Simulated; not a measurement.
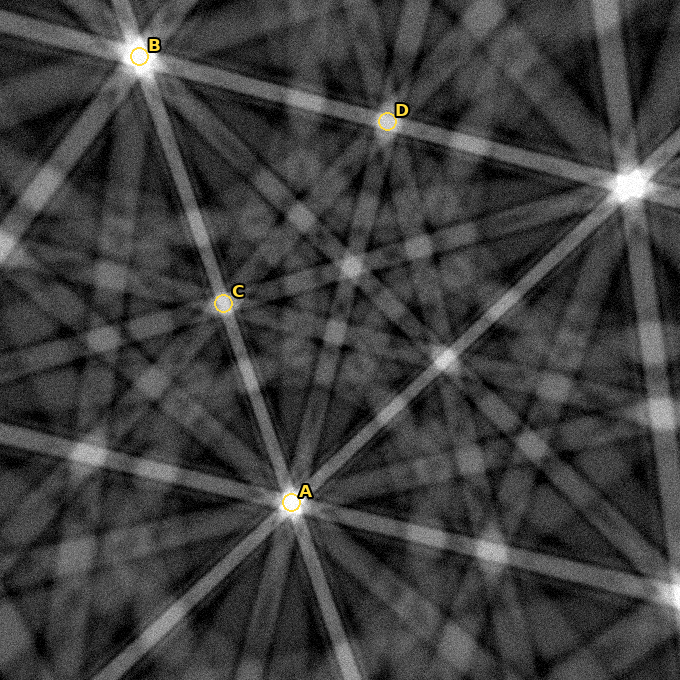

Simulated Kikuchi (electron backscatter) pattern at 20 kV: kinematic bands of width 2θ(Bragg) in gnomonic projection, seen from the camera side; the frame spans ±42° from its centre. Crystal: Hg, space group Fm-3m (No. 225), a = 5.06 Å. Structure: the input geometry of an electronic-structure calculation (not necessarily at equilibrium); the starting structure was generated, so it need not be a known form of this composition.

Pole A is [011] and pole B is [110].

Index the poles C and D.

Answer. C is [121], 30.0° from A and 30.0° from B. D is [211], 54.7° from A and 30.0° from B.

Which band joins A and B, and how wide is it?

Answer. It comes from the planes common to both zones. The strongest order is 1 -1 1 with d = 2.924 Å, so the band is 2θ = 1.7° wide (λ = 0.0859 Å). Other orders of the same planes (2 -2 2) lie on the same centre line with other widths.

Timing: the PBE single point behind this took 6.8 s of wall time on 2 threads (processor not recorded). The program was a development build.
